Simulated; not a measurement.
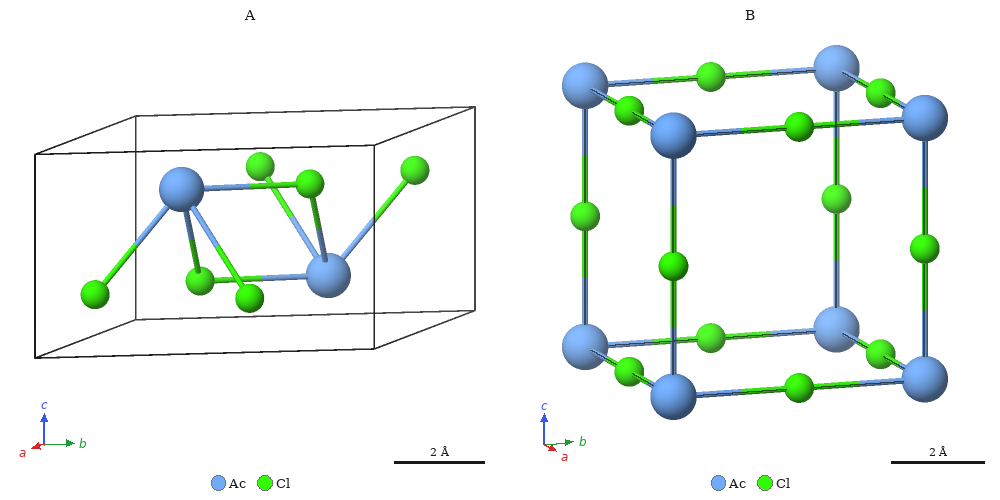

Two structures of AcCl$_{3}$, each relaxed to rest (conventional cells in solid outline, small ones repeated, not to one scale). Method: DFT PBE, scalar-relativistic, plane waves, PAW, without spin polarisation.

Question: Give the type and space group of each.

Answer: A: 8 atoms a cell on a primitive hexagonal lattice, P6_3/m. B: ReO₃ type, Pm-3m.

Question: Which is the more stable form at this level of theory?

Answer: A is lower, by 112 meV/atom at this level of theory (energies at zero smearing). Volumes: A 29.9, B 48.2 Å³/atom.

One or both may be structure types tried for this composition rather than known phases.

Time and hardware: of two timed runs behind this, the shorter needed 5.5 s of wall time and the longer 27 s, on 2 to 8 threads of Arm Neoverse V1 or Arm Neoverse V2. Shared hosts; development build.
